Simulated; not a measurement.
Structure of LuSb:

```
Lu Sb
1.0
     3.67569    0.00000    0.00000
     0.00000    3.67569    0.00000
     0.00000    0.00000    3.67569
Lu Sb
1 1
Cartesian
  0.0000 0.0000 0.0000
  1.8378 1.8378 1.8378
```

It is based on the input geometry of an electronic-structure calculation (not necessarily at equilibrium); the starting structure was generated, so it need not be a known form of this composition.

Q: Where will the first 4 clear peaks of its neutron PDF lie (peak width σ = 0.08 Å), and from which pairs do they come?

A: 1. 3.18 Å: Lu–Sb at 3.18 Å
2. 3.68 Å: Lu–Lu at 3.68 Å; Sb–Sb at 3.68 Å
3. 5.20 Å: Lu–Lu at 5.20 Å; Sb–Sb at 5.20 Å
4. 6.10 Å: Lu–Sb at 6.10 Å

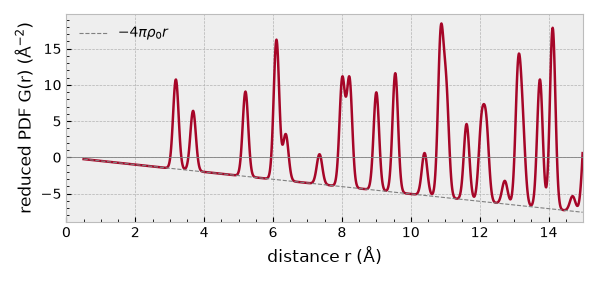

Computed neutron G(r), with each pair weighted by the product of the tabulated coherent neutron scattering lengths (natural isotope mix where the element has one) and a uniform peak width σ = 0.08 Å. There is no Q-range truncation.

Time and hardware: the PBEsol single point behind this (2 atoms in its input) took 3 s (wall time) on 4 threads (processor not recorded). The program was a development build.
